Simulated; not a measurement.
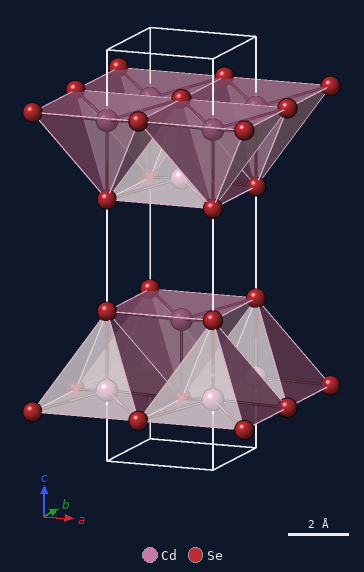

Crystalline CdSe (built on the HgF-139 type type), before the relaxation. A polyhedral model of the conventional cell (2 times the calculation's cell), seen slightly off an axis. Lengths and directions refer to the drawn axes.

All numbers below come from an electronic-structure code, DFT, r2SCAN+rVV10, plane waves, PAW.

The input:
```yaml
crystal:
  lattice:
    - [-1.9333306, 1.9333306, 7.1114298342]
    - [1.9333306, -1.9333306, 7.1114298342]
    - [1.9333306, 1.9333306, -7.1114298342]
  atoms:
    - { symbol: Cd, position: [0.828072155, 0.828072155, 0.0] }
    - { symbol: Cd, position: [0.171927845, 0.171927845, 0.0] }
    - { symbol: Se, position: [0.6359343948, 0.6359343948, 0.0] }
    - { symbol: Se, position: [0.3640656052, 0.3640656052, 0.0] }
kpoints:
  mp_grid: { grid: [8, 8, 8] }
hamiltonian:
  xc: r2scan
  dispersion: rvv10
scf:
  occupations: { method: fermi_dirac, width: 0.03 }
relax:
  f_tol: 0.01
  cell: {}
  max_steps: 120
output:
  write_density: true
  write_potential: true
  elf: true
  volumetric_format: npy
```

Command:
```bash
dft run input.yaml --threads 2 --pin off --max-ram 2211MiB --backend cpu --events-out ev --progress --plain --runs-dir out
```

Question: What does the optimiser find from here?

Answer: The largest moves relative to the cell, 0.055 Å, are those of Cd1 and Cd2. Cd1 goes along +c. By element the largest moves are Cd 0.055 Å, Se 0.011 Å. The drawn cell changes as follows: a = b 3.867 → 3.891 Å (+0.6 %), c 14.223 → 13.966 Å (−1.8 %); the volume changes by −0.6 %. Near-neighbour distances that change, for instance: Cd1–Se3 2.733 → 2.750 Å, Cd1–Se4 2.782 → 2.789 Å. Bond angles that change, for instance: Se3–Cd2–Se3 158.8° → 161.1°, Cd2–Se3–Cd2 158.8° → 161.1°. The space group stays I4/mmm (No. 139). Over 3 accepted moves (5 points after the start) the energy falls by 9.5 meV per cell of the calculation. The largest force component goes from 0.12 to 0.00037 eV/Å. The pressure goes from 0.75 to 0.00 GPa. The line search rejected the trial step at point 1 of the run, counted from 0. At 1 point the geometry stayed and the basis and grid were re-selected for the new cell (energy shift of 0.1 meV per cell of the calculation at most each time). The run took 2.6 min on 2 threads of Arm Neoverse V2 (shared host), peak memory 0.99 GiB.

Step by step:

```csv
step,"E − E(0), meV/atom","largest force component, eV/Å","pressure, GPa","volume, Å³/atom",note
0,0.00,0.1217,0.75,26.581,
1,0.14,0.1320,-1.21,26.959,rejected
2,-2.06,0.0125,-0.06,26.666,
3,-2.35,0.0158,-0.08,26.517,
4,-2.41,0.0004,0.00,26.432,
5,-2.39,0.0004,0.00,26.432,"same geometry, new basis"
```

Final geometry:

```
Cd Se
1.0
    -1.94559    1.94559    6.98287
     1.94559   -1.94559    6.98287
     1.94559    1.94559   -6.98287
Cd Se
2 2
Direct
  0.83203 0.83203 0.00000
  0.16797 0.16797 0.00000
  0.63511 0.63511 0.00000
  0.36489 0.36489 0.00000
```

After the run, drawn alike:

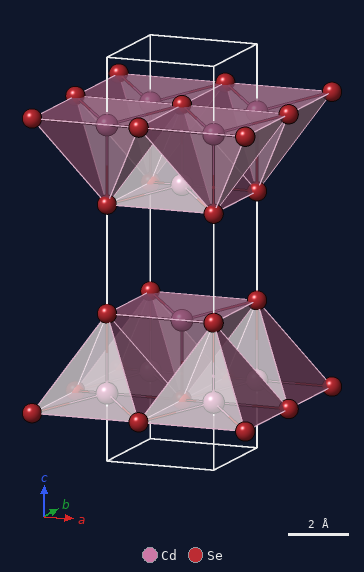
